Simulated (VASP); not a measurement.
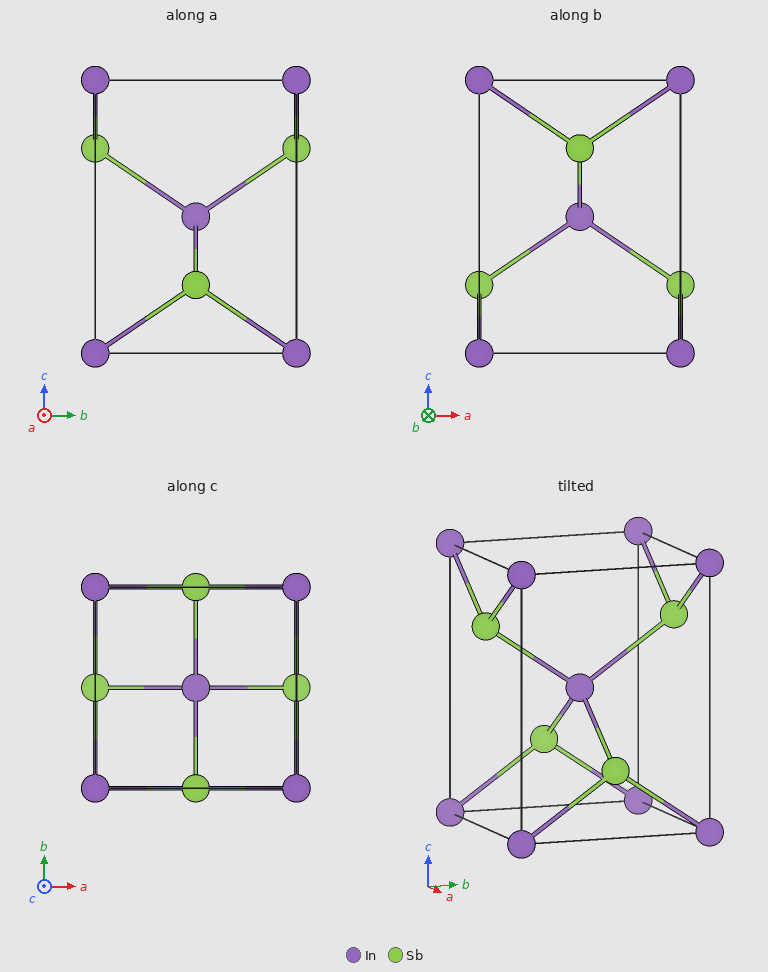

A ball-and-stick rendering, viewed along the a axis, along the b axis, along the c axis and slightly off an axis. The edges of the conventional unit cell are marked.

Lattice parameters: a = 4.638 Å, b = 4.638 Å, c = 6.297 Å, α = 90.00°, β = 90.00°, γ = 90.00°.

Question: Turn the picture into a table of Wyckoff sites.

Answer: Space group I-4m2 (No. 119).
```csv
atom,site,x,y,z
In,2a,0.0000,0.0000,0.0000
Sb,2c,0.5000,0.0000,0.7500
```

Source of the structure: a structure type filled with these elements by a generator (whether the compound takes this form wasn't checked). The cell was then strained or its atoms displaced on purpose. VASP was used for an electronic-structure calculation on it.

The r2SCAN single point behind this (2 atoms in its input) took 1.7 min on one MPI rank of Intel Xeon Platinum 8488C. Launch command: `mpirun -np 1 vasp_std`. The host was shared, so the time is rough.
